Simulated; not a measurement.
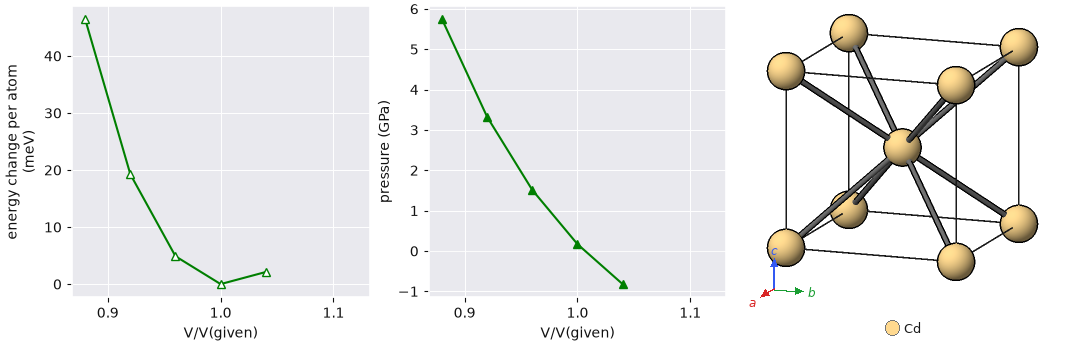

The picture above shows the energy change per atom and pressure against V/V(given) for Cd, space group Im-3m (No. 229). The conventional cell is drawn beside the plot.

Cell as given: a = 3.169 Å, b = 3.169 Å, c = 3.169 Å, α = 109.47°, β = 109.47°, γ = 109.47°; 1 atom.

Computed with an electronic-structure code: plane-wave DFT, scalar-relativistic PAW made under PBE with cores redone for the functional, no dispersion; the given relaxed cell is scaled uniformly, energy at zero smearing counts from the unscaled cell, pressure at the given Fermi-Dirac smearing is positive in compression. Level: revPBE, no spin polarisation.

- wave cutoff: 420 eV
- smearing width: 0.1 eV
- k mesh: 14×14×14

V(given) is 24.49 Å³/atom.

The points at V/V(given) 1.08 and 1.12 are left out of the plot. What values does the calculation give there?

```tsv
V/V(given)	energy change per atom (meV)	pressure (GPa)
1.08	9.38	-1.55
1.12	20.41	-2.07
```

Timing: 7 timed runs behind this (revPBE equation of state) took 1.1 to 1.7 s of wall time each (median 1.5 s), on 2 threads (processor not recorded). The program was a development build.
